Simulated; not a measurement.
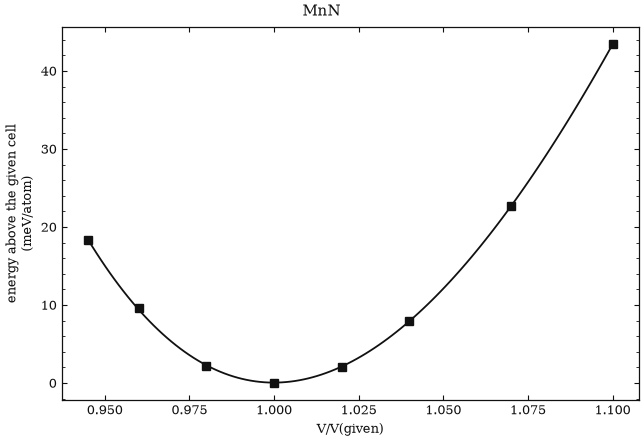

Plotted: energy above the given cell against V/V(given) for MnN, space group I-4m2 (No. 119) (cell built by us, not taken from a database).

Starting cell:
```cif
data_structure
_symmetry_space_group_name_H-M 'P 1'
_symmetry_Int_Tables_number 1
_cell_length_a 3.0330
_cell_length_b 5.2726
_cell_length_c 6.0827
_cell_angle_alpha 29.909
_cell_angle_beta 60.091
_cell_angle_gamma 54.883
_cell_volume 39.68
loop_
_atom_site_label
_atom_site_type_symbol
_atom_site_fract_x
_atom_site_fract_y
_atom_site_fract_z
_atom_site_occupancy
Mn1 Mn 0.00000 0.00000 0.00000 1
N1 N 0.25000 0.25000 0.00000 1
Mn2 Mn 0.00000 0.00000 0.50000 1
N2 N 0.25000 0.25000 0.50000 1
```

How it was computed, with an electronic-structure code: plane-wave density functional theory, PAW datasets, Gaussian smearing 0.05 eV: equation of state, the given cell scaled in volume with shape and atoms relaxed at each volume (as far as symmetry leaves them free); third-order Birch-Murnaghan fit. Level: PBE, collinear spin. The state reached is antiferromagnetic.

PAW set soft_2; wave cutoff 420 eV; k mesh 12×12×6; symmetry use detected.

V(given) is 9.92 Å³/atom.

From this curve and the settings, what does the calculation give for the pressure and largest site moment at the same points?

The pressure falls from 10.6 GPa at V/V(given) 0.945 to −12.6 GPa at 1.100, and changes sign near 1.000. The largest site moment rises from 0.843 μB at V/V(given) 0.945 to 1.986 μB at 1.100.

```
V/V(given)  pressure (GPa)  largest site moment (μB)
     0.945            10.6                     0.843
     0.960             8.0                     1.071
     0.980             3.8                     1.221
     1.000            -0.1                     1.356
     1.020            -3.3                     1.500
     1.040            -6.1                     1.627
     1.070            -9.6                     1.818
     1.100           -12.6                     1.986
```

Note: not tested for a lower state.

Time and hardware: 8 of the runs behind this (inputs of 4 atoms) took 27 to 71 s of wall time each (median 47 s), on 2 threads of Arm Neoverse V2. Launch command: `dft run input.yaml --threads 2 --pin off --max-ram 2662MiB --backend cpu --events-out ev --progress --plain --runs-dir out`. The hosts were shared with other jobs. The program was a development build.
